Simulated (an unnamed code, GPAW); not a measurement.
## Si(111) with SiHCl2 on 25 % of the top atoms and H on the rest: bands and core levels

What would XPS and angle-resolved spectra of Si(111) with SiHCl2 on 25 % of the top atoms and H on the rest look like?

Calculated with the unnamed code and GPAW 26.7.0; DFT, PBE, plane-wave PAW, default files, scalar-relativistic, in the first sound run; inputs show where later runs differ.

**1. The starting structure**

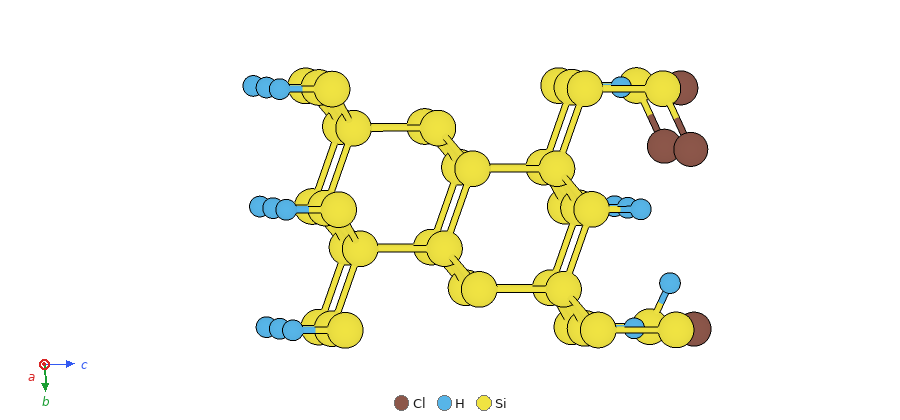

Start, viewed from the side, with the c axis across the page; chlorine brown, hydrogen blue, silicon yellow. Some periodic images of atoms are drawn too.

The cell holds 35 atoms: 2 Cl, 8 H and 25 Si. Its edges and angles: a = 7.679 Å, b = 7.679 Å, c = 25.368 Å, α = 90.0°, β = 90.0°, γ = 60.0°. It derives from Si. How the cell was made: terminated face; group: SiHCl2; share of top atoms: 0.25; rest: H; oxygen in back bonds: 0; lower face: H. Regions: ad, 7 atoms (1 Si, 2 Cl and 4 H); L1, 4 atoms (4 Si); L2, 4 atoms (4 Si); L3, 4 atoms (4 Si); mid, 4 atoms (4 Si); rest, 12 atoms (8 Si and 4 H). Vacuum lies along c.

**2. Relaxing the atoms**

The cut or typed positions aren't at rest, and spectra shift with geometry, so the relaxation comes first. 12 atoms are held to stand for the bulk. A dipole correction cancels the field between unlike faces.

File input.yaml:

```yaml
crystal:
  lattice:
    - [7.6791796437, 0.0, 0.0]
    - [3.8395898218, 6.6503646517, 0.0]
    - [0.0, 0.0, 25.3684769138]
  atoms:
    - { symbol: Cl, position: [5.7425e-05, 0.251710412, 0.724066998] }
    - { symbol: Cl, position: [0.748232874, 5.6001e-05, 0.724066998] }
    - { symbol: H, position: [0.18295153, 0.817008802, 0.716694068] }
    - { symbol: Si, position: [0.0, 0.0, 0.697076808] }
    - { symbol: H, position: [0.5, 0.0, 0.665541608] }
    - { symbol: H, position: [0.0, 0.5, 0.665541608] }
    - { symbol: H, position: [0.5, 0.5, 0.665541608] }
    - { symbol: Si, position: [0.0, 0.0, 0.611537577] }
    - { symbol: Si, position: [0.5, 0.0, 0.611537577] }
    - { symbol: Si, position: [0.0, 0.5, 0.611537577] }
    - { symbol: Si, position: [0.5, 0.5, 0.611537577] }
    - { symbol: Si, position: [0.833333333, 0.333333333, 0.580642818] }
    - { symbol: Si, position: [0.333333333, 0.333333333, 0.580642818] }
    - { symbol: Si, position: [0.833333333, 0.833333333, 0.580642818] }
    - { symbol: Si, position: [0.333333333, 0.833333333, 0.580642818] }
    - { symbol: Si, position: [0.833333333, 0.333333333, 0.48795854] }
    - { symbol: Si, position: [0.333333333, 0.333333333, 0.48795854] }
    - { symbol: Si, position: [0.833333333, 0.833333333, 0.48795854] }
    - { symbol: Si, position: [0.333333333, 0.833333333, 0.48795854] }
    - { symbol: Si, position: [0.166666667, 0.166666667, 0.45706378] }
    - { symbol: Si, position: [0.666666667, 0.166666667, 0.45706378] }
    - { symbol: Si, position: [0.166666667, 0.666666667, 0.45706378] }
    - { symbol: Si, position: [0.666666667, 0.666666667, 0.45706378] }
    - { symbol: Si, position: [0.166666667, 0.166666667, 0.364379502] }
    - { symbol: Si, position: [0.666666667, 0.166666667, 0.364379502] }
    - { symbol: Si, position: [0.166666667, 0.666666667, 0.364379502] }
    - { symbol: Si, position: [0.666666667, 0.666666667, 0.364379502] }
    - { symbol: Si, position: [0.0, 0.0, 0.333484743] }
    - { symbol: Si, position: [0.5, 0.0, 0.333484743] }
    - { symbol: Si, position: [0.0, 0.5, 0.333484743] }
    - { symbol: Si, position: [0.5, 0.5, 0.333484743] }
    - { symbol: H, position: [0.0, 0.0, 0.275933002] }
    - { symbol: H, position: [0.5, 0.0, 0.275933002] }
    - { symbol: H, position: [0.0, 0.5, 0.275933002] }
    - { symbol: H, position: [0.5, 0.5, 0.275933002] }
kpoints:
  mp_grid: { grid: [3, 3, 1] }
scf:
  occupations: { method: fermi_dirac, width: 0.02 }
  n_extra_bands: 25
hamiltonian:
  xc: pbe
  pseudopotentials: { kind: paw }
output:
  forces: true
  write_potential: true
  volumetric_format: []
efield:
  axis: 3
  dipole_correction: true
relax:
  f_tol: 0.03
  max_steps: 70
  constraints: [{ sites: [23, 24, 25, 26, 27, 28, 29, 30, 31, 32, 33, 34] }]
```

The run is started by

```sh
> dft run input.yaml --threads 8 --pin off --max-ram 24576MiB --backend cpu --events-out ev --progress --plain --runs-dir out
```

Numbers of over 12 decimals in the logs are rounded to 6 here.

Log:

```text
scf.n_extra_bands = 25 over 61 filled bands (N_el = 122.0): the run solves 86 bands
Engine: dft, aarch64-unknown-linux-gnu
Pseudopotentials: kind: paw
Pseudopotential: Cl, paw, valence charge 7, recommended cutoff 420 eV (normal), Cl.paw
Pseudopotential: H, paw, valence charge 1, recommended cutoff 420 eV (normal), H.paw
Pseudopotential: Si, paw, valence charge 4, recommended cutoff 420 eV (normal), Si.paw
Functional definition: PBE
  parameter kappa = 0.804
  parameter beta = 0.066725
  exchange = pbe_x(kappa = kappa, mu = beta*pi^2/3)
  correlation = pbe_c(beta = beta)
Crystal: 35 atoms, lattice volume = 1295.551 Å³
Basis set: ecut = 420 eV, 25279 PW (Γ), exchange–correlation on 108×108×360 points (8 copies of the dense FFT grid, shifted against one another)
Bands: 86, of which v1, the nominal top of the filled ones, is band 61 counted from 1 (60 counted from 0)
Symmetry: 1 space group operations
Space group: P1 (ITA 1), of the structure as read, at distance tolerance 1.1e-4 Å
k-points: 5 of 9 (time reversal used)
Non-local potential: Cl, projectors of the file, l = 0: 2, l = 1: 2, l = 2: 2
Non-local potential: H, projectors of the file, l = 0: 2, l = 1: 1
Non-local potential: Si, projectors of the file, l = 0: 2, l = 1: 2, l = 2: 2
PAW form: soft (Blöchl's): semilocal exchange-correlation on the pseudo side does not see the compensation charge
PAW one-centre angular grid: Cl, 110 points (default); XC on 64 Gauss nodes
PAW one-centre angular grid: H, 110 points (default); XC on 64 Gauss nodes
PAW one-centre angular grid: Si, 110 points (default); XC on 64 Gauss nodes
Initial density: superposition of atomic densities (neutral atoms: chi_scale 0, normalization atom), corrected by the library's trained network
Initial wavefunctions: pseudopotential atomic-orbital guess
Functional: x = pbe(κ = 0.804, μ = 0.219515), c = pbe(β = 0.066725)
SCF iter   1: F=—  HF=-18182.373435 eV  |F-HF|=—  |Δ(HF+E_count)|=         —  Δρ=1.94e-3  dr2=4.93e-1  ethr=1.77e-3  p=-0.123 e·Å  D=-1.71e-2 V/Å  ΔV_dip=0.43 eV  dr2_dipole=1.20e-2  V_vac-E_F(+/−)=4.17/3.73 eV  ⟨swp⟩=8.8  Hψ=2460  notcnv=0  defer=22
efield: sawtooth ramp at fractional position 0.9500 (placed from the atoms, in the widest stretch of the axis that holds none; the zero of the levels goes with the place), width 0.1000; the density the first Hamiltonian is built on has a dipole p = -0.123 e·Å; the dipole correction subtracts the counter field D = -1.71e-2 V/Å, which shifts the + side's vacuum level by +0.43 eV against the − side's; the planar-averaged density in the ramp window peaks in size at 3.0e-5 e/Å³
preconditioner: auto → Resta (q_TF=auto, 1.840 Å⁻¹)  ε∞=3.0  [insulator: Δε(μ)=1.130 eV  Ē_g=7.978 eV  σ=0.020 eV  W_gap=1.00  n_scr=134 (ndim 8)  ℏωp=11.2 eV  f_vac=0.487  D(μ)=0.00/eV (n_scr^D=0)  ε∞_Penn≈3.0  vacuum switching on, ρ_ref=4.6e-3 e/Å³]
SCF iter   2: F=—  HF=-18182.303907 eV  |F-HF|=—  |Δ(HF+E_count)|=   6.95e-2  Δρ=8.15e-4  dr2=3.34e-2  ethr=4.04e-4  p=-0.056 e·Å  D=-7.81e-3 V/Å  ΔV_dip=0.20 eV  dr2_dipole=5.99e-3  V_vac-E_F(+/−)=4.40/4.20 eV  ⟨swp⟩=3.4  Hψ=605  notcnv=0  defer=96
SCF iter   3: F=—  HF=-18182.301076 eV  |F-HF|=—  |Δ(HF+E_count)|=   2.83e-3  Δρ=3.80e-4  dr2=4.05e-3  ethr=2.73e-5  p=-0.096 e·Å  D=-1.34e-2 V/Å  ΔV_dip=0.34 eV  dr2_dipole=7.49e-4  V_vac-E_F(+/−)=4.45/4.11 eV  ⟨swp⟩=3.0  Hψ=528  notcnv=0  defer=96
SCF iter   4: F=—  HF=-18182.301951 eV  |F-HF|=—  |Δ(HF+E_count)|=   8.75e-4  Δρ=2.12e-4  dr2=1.47e-3  ethr=3.32e-6  p=-0.080 e·Å  D=-1.11e-2 V/Å  ΔV_dip=0.28 eV  dr2_dipole=2.32e-4  V_vac-E_F(+/−)=4.43/4.15 eV  ⟨swp⟩=2.2  Hψ=692  notcnv=0  defer=96
SCF iter   5: F=—  HF=-18182.302284 eV  |F-HF|=—  |Δ(HF+E_count)|=   3.32e-4  Δρ=4.98e-5  dr2=5.23e-5  ethr=1.20e-6  p=-0.085 e·Å  D=-1.18e-2 V/Å  ΔV_dip=0.30 eV  dr2_dipole=2.60e-6  V_vac-E_F(+/−)=4.46/4.16 eV  ⟨swp⟩=2.0  Hψ=577  notcnv=0  defer=96
SCF iter   6: F=-18182.302315 eV  HF=-18182.302312 eV  |F-HF|=3.37e-6  |Δ(HF+E_count)|=   2.83e-5  Δρ=1.83e-5  dr2=6.12e-6  ethr=1.84e-8  p=-0.083 e·Å  D=-1.16e-2 V/Å  ΔV_dip=0.29 eV  dr2_dipole=2.43e-9  V_vac-E_F(+/−)=4.46/4.17 eV  ⟨swp⟩=12.0  Hψ=4122  notcnv=0
SCF 1 converged in 6 iterations: F = -18182.302315 eV  dr2 = 6.12e-6
  greatest PAW one-centre occupation: 0.911 electrons in one spin orbital (limit 2), on the Cl atom at site 0 (counted from 0), in its partial waves of l = 0
relax step   1: F+E_penalty+E_count = -18182.30231525 eV  Δ(F+E_penalty+E_count) = +0.000e0 eV  max|allowed force component| = 2.893e0 eV/Å  Δτ_max = 0.0000 Å  (6 SCF iters, dr2 threshold 2.25e-5 eV, accepted)
Initial density: handed on by an earlier stage of this run
Initial wavefunctions: those handed on with the density
iter 1 solved again at ethr=2.01e-4 eV; its pass at ethr=3.10e-3 eV (dr2=2.46e-1 eV) is discarded
SCF iter   1: F=—  HF=-18183.110206 eV  |F-HF|=—  |Δ(HF+E_count)|=         —  Δρ=4.63e-3  dr2=2.48e-1  ethr=2.01e-4  p=-0.083 e·Å  D=-1.16e-2 V/Å  ΔV_dip=0.29 eV  dr2_dipole=5.63e-4  V_vac-E_F(+/−)=4.48/4.19 eV  ⟨swp⟩=2.2  Hψ=1480  notcnv=0  defer=86
efield: sawtooth ramp at fractional position 0.9500 (handed on by an earlier solve), width 0.1000; the density the first Hamiltonian is built on has a dipole p = -0.083 e·Å; the dipole correction subtracts the counter field D = -1.16e-2 V/Å, which shifts the + side's vacuum level by +0.29 eV against the − side's; the planar-averaged density in the ramp window peaks in size at 2.3e-6 e/Å³
preconditioner: auto → Resta (q_TF=auto, 1.840 Å⁻¹)  ε∞=3.0  [insulator: Δε(μ)=1.081 eV  Ē_g=7.951 eV  σ=0.020 eV  W_gap=1.00  n_scr=134 (ndim 8)  ℏωp=11.2 eV  f_vac=0.482  D(μ)=0.00/eV (n_scr^D=0)  ε∞_Penn≈3.0  vacuum switching on, ρ_ref=4.6e-3 e/Å³]
SCF iter   2: F=—  HF=-18183.056478 eV  |F-HF|=—  |Δ(HF+E_count)|=   5.37e-2  Δρ=2.16e-3  dr2=4.30e-2  ethr=2.01e-4  p=-0.111 e·Å  D=-1.56e-2 V/Å  ΔV_dip=0.39 eV  dr2_dipole=4.77e-3  V_vac-E_F(+/−)=4.61/4.21 eV  ⟨swp⟩=3.0  Hψ=584  notcnv=0  defer=86
SCF iter   3: F=—  HF=-18183.051229 eV  |F-HF|=—  |Δ(HF+E_count)|=   5.25e-3  Δρ=6.29e-4  dr2=2.08e-2  ethr=3.52e-5  p=-0.193 e·Å  D=-2.69e-2 V/Å  ΔV_dip=0.68 eV  dr2_dipole=7.46e-3  V_vac-E_F(+/−)=4.84/4.16 eV  ⟨swp⟩=3.0  Hψ=807  notcnv=0  defer=86
SCF iter   4: F=—  HF=-18183.048450 eV  |F-HF|=—  |Δ(HF+E_count)|=   2.78e-3  Δρ=2.05e-4  dr2=1.31e-3  ethr=1.71e-5  p=-0.154 e·Å  D=-2.15e-2 V/Å  ΔV_dip=0.55 eV  dr2_dipole=4.50e-4  V_vac-E_F(+/−)=4.76/4.22 eV  ⟨swp⟩=3.0  Hψ=570  notcnv=0  defer=86
[...]
SCF iter   5: F=—  HF=-18183.314498 eV  |F-HF|=—  |Δ(HF+E_count)|=   1.53e-6  Δρ=6.36e-6  dr2=9.96e-7  ethr=1.34e-8  p=-0.175 e·Å  D=-2.45e-2 V/Å  ΔV_dip=0.62 eV  dr2_dipole=8.31e-8  V_vac-E_F(+/−)=4.75/4.13 eV  ⟨swp⟩=2.0  Hψ=405  notcnv=0  defer=95
SCF iter   6: F=-18183.314498 eV  HF=-18183.314498 eV  |F-HF|=1.28e-8  |Δ(HF+E_count)|=   6.27e-9  Δρ=1.90e-6  dr2=8.39e-8  ethr=8.20e-11  p=-0.175 e·Å  D=-2.45e-2 V/Å  ΔV_dip=0.62 eV  dr2_dipole=1.14e-8  V_vac-E_F(+/−)=4.75/4.13 eV  ⟨swp⟩=8.8  Hψ=3190  notcnv=0
SCF 18 converged in 6 iterations: F = -18183.314498 eV  dr2 = 8.39e-8
relax step  18: F+E_penalty+E_count = -18183.31449829 eV  Δ(F+E_penalty+E_count) = -7.812e-5 eV  max|allowed force component| = 1.978e-2 eV/Å  Δτ_max = 0.0410 Å  (6 SCF iters, accepted)
NSCF: frozen V_eff on 5 k-points
the band table was solved once a step of the walk had ended and its energy, with any forces and stress, was formed, with the checks that follow a solve (2992 applications of the Hamiltonian). They found nothing against the state; the energy, forces and stress were not computed again (output.eigenvalues in the input reference)
WARN: The output density's exchange-correlation potential varies sharply where the density is thin. Do not read a vacuum level from v_tot or v_xc, or from such a field of the output density. On a cell that repeats whose density bears no net charge and no dipole along the vacuum's axis use v_es (v_loc + v_h of the components); under efield.dipole_correction with no amplitude use v_es + v_field, which holds any externa [...]
SCF converged after 6 iterations
Free energy (F): -18183.314498 eV
Harris-Foulkes:  -18183.314498 eV  (|F-HF|=1.28e-8)
Internal energy: -18183.314498 eV  (E = F + TS)
E sigma→0 (E₀):  -18183.314498 eV
Fermi energy:    0.304210 eV
Dipole field:    D = -0.024433 V/Å  (p = -0.174933 e·Å, saw-weighted, corrected)
Work function:   Φ+ = 4.7497 eV   Φ− = 4.1299 eV
Levels:          The Fermi level and band energies are counted from a zero that moves with the ramp; work functions are not
--- Per-component energies (eV) ---
  E_band       = -666.736212
  E_kinetic    = 1439.421254
  E_local      = -31063.836648  (includes V_loc(G=0)·N_el)
  E_nonlocal   = 718.871546
  E_hartree    = 14900.448541
  E_xc         = -1662.914854
  E_vxc        = -1501.014750  (∫ρ·V_xc dr)
  E_paw        = -14143.631390  (= ΣΔE_a)
  E_vpaw       = -61.984352  (= ΣTr[D̂ρ^β])
  E_aug_tail   = -0.009634  (compensation charges beyond the density's cutoff)
  E_efield     = 0.002137  (sawtooth field / dipole correction)
  E_vefield    = 0.915328  (∫n·V_field dr)
  E_ewald      = 11628.334549
  E_smearing   = -0.000000  (= −TS)
  E_closure    = -0.000000  (closes the sum)
  Σ components = -18183.314498   (vs F -18183.314498, Δ=0.00e0)
--- Forces (eV/Å), atoms counted from 1 ---
  atom   1  Cl    -0.01977734    -0.01430804    -0.01126878
  atom   2  Cl     0.01068406    -0.00779444    -0.00186978
  atom   3  H      0.00089053     0.00776662    -0.00305608
  atom   4  Si     0.00511955     0.01660722     0.01763198
  atom   5  H     -0.00264568     0.00059337    -0.00019526
  atom   6  H     -0.00006566    -0.00145657    -0.00275811
  atom   7  H      0.00017688    -0.00108390    -0.00242417
  atom   8  Si     0.00384668    -0.00582034    -0.00125599
  atom   9  Si    -0.00088388     0.00100660     0.00078677
  atom  10  Si     0.00164626     0.00099458     0.00325801
  atom  11  Si    -0.00059344     0.00276027     0.00149506
  atom  12  Si    -0.00014738     0.00211451     0.00500288
  atom  13  Si    -0.00007556     0.00060646    -0.00133262
  atom  14  Si    -0.00010703    -0.00098904    -0.00287275
  atom  15  Si     0.00002631    -0.00173149    -0.00101787
  atom  16  Si     0.00068910    -0.00191706    -0.00107648
  atom  17  Si    -0.00010948    -0.00080654     0.00090232
  atom  18  Si     0.00013032     0.00166548     0.00108707
  atom  19  Si     0.00074165     0.00146592    -0.00027796
  atom  20  Si     0.00062317     0.00017265    -0.00092742
  atom  21  Si    -0.00091760    -0.00067016    -0.00088525
  atom  22  Si    -0.00072309    -0.00041063     0.00028564
  atom  23  Si     0.00066842     0.00076883     0.00117430
  atom  24  Si    -0.01006274     0.01493161    -0.07081020
  atom  25  Si     0.01024544     0.01529637    -0.07136113
  atom  26  Si     0.00058840    -0.01253764    -0.11676991
  atom  27  Si     0.00011315    -0.01715635    -0.03301998
  atom  28  Si    -0.00001400    -0.00161078     0.85198285
  atom  29  Si    -0.00002229     0.00454837     0.86529652
  atom  30  Si     0.00774166    -0.00149175     0.84228662
  atom  31  Si    -0.00797147    -0.00150204     0.84188349
  atom  32  H      0.00001033    -0.00010501    -0.77684822
  atom  33  H      0.00003691    -0.00210826    -0.77603059
  atom  34  H     -0.00335572     0.00112872    -0.77853233
  atom  35  H      0.00354766     0.00112981    -0.77857769
  max |Σ_I F_I| component: 9.50e-5 eV/Å
--- Band table (eV; the first three rows and the last of 5) ---
  k-point 0: bands = [... 57 lower, -0.7048, -0.7041, -0.2597, -0.2583, 0.8724, 0.8747, 0.8803, 1.3617, ... 21 higher]
  k-point 1: bands = [... 57 lower, -1.3710, -1.2982, -1.2037, -0.6592, 1.0125, 1.6360, 1.6729, 1.7043, ... 21 higher]
  k-point 2: bands = [... 57 lower, -1.3692, -1.2979, -1.2014, -0.6580, 1.0162, 1.6258, 1.6815, 1.6948, ... 21 higher]
  k-point 4: bands = [... 57 lower, -2.1698, -1.4285, -1.3889, -1.3029, 2.0984, 2.1371, 2.1515, 2.3497, ... 21 higher]
--- Relaxed structure (18 steps of the walk, 18 accepted, 0 SCFs on fresh bases) ---
  F+E_penalty+E_count = -18183.31449829 eV   max|allowed force component| = 1.978e-2 eV/Å
  atoms:
    - { symbol: Cl, position: [0.164209, 0.104943, 0.741019] }
    - { symbol: Cl, position: [0.731583, 0.103552, 0.740928] }
    - { symbol: H, position: [0.122122, 0.757397, 0.724261] }
    - { symbol: Si, position: [0.014534, -0.028368, 0.707045] }
    - { symbol: H, position: [0.503929, -0.00734366, 0.670577] }
    - { symbol: H, position: [-0.00155958, 0.505234, 0.671808] }
    - { symbol: H, position: [0.496440, 0.505061, 0.671820] }
    - { symbol: Si, position: [-0.000300735, 0.000711437, 0.613923] }
    - { symbol: Si, position: [0.500872, -0.00159034, 0.611672] }
    - { symbol: Si, position: [0.000268919, 0.501282, 0.612631] }
    - { symbol: Si, position: [0.498505, 0.501230, 0.612643] }
    - { symbol: Si, position: [0.832746, 0.334549, 0.582949] }
    - { symbol: Si, position: [0.333583, 0.332866, 0.582227] }
    - { symbol: Si, position: [0.834093, 0.833659, 0.581629] }
    - { symbol: Si, position: [0.332367, 0.833648, 0.581638] }
    - { symbol: Si, position: [0.833621, 0.332762, 0.489484] }
    - { symbol: Si, position: [0.333338, 0.333347, 0.489084] }
    - { symbol: Si, position: [0.834094, 0.833565, 0.488639] }
    - { symbol: Si, position: [0.332390, 0.833566, 0.488653] }
    - { symbol: Si, position: [0.166420, 0.167026, 0.457462] }
    - { symbol: Si, position: [0.666567, 0.167036, 0.457459] }
    - { symbol: Si, position: [0.166979, 0.666109, 0.457217] }
    - { symbol: Si, position: [0.666802, 0.666408, 0.457694] }
    - { symbol: Si, position: [0.166666667, 0.166666667, 0.364379502] }
    - { symbol: Si, position: [0.666667, 0.166666667, 0.364379502] }
    - { symbol: Si, position: [0.166667, 0.666666667, 0.364379502] }
    - { symbol: Si, position: [0.666667, 0.666666667, 0.364379502] }
    - { symbol: Si, position: [0.0, 0.0, 0.333485] }
    - { symbol: Si, position: [0.500000, 0.0, 0.333485] }
    - { symbol: Si, position: [-2.7755575615628914e-17, 0.5, 0.333485] }
    - { symbol: Si, position: [0.500000, 0.5, 0.333485] }
    - { symbol: H, position: [0.0, 0.0, 0.275933002] }
    - { symbol: H, position: [0.500000, 0.0, 0.275933002] }
    - { symbol: H, position: [-2.7755575615628914e-17, 0.5, 0.275933002] }
    - { symbol: H, position: [0.500000, 0.5, 0.275933002] }
```

Run time: 2.4 min. Hardware: 8 threads of Arm Neoverse V1, shared host; peak memory 2.8 GiB; 19 min of CPU time.

(Part 1 of 4 ends here.)

[Logs are printed without paths, hosts, clocks, repeated set-up lines and the standing remarks that a program may print on its own settings, such as how far it seeks lower states.]

[Hosts, paths, dates, database ids (printed as entryN), source tags and the programs' standing remarks are cut or masked in the printed files.]

[Maps of the electrostatic potential energy from the unnamed code leave out the sawtooth potential of an applied field or a dipole correction, so their vacuum need not be flat; work functions include it.]
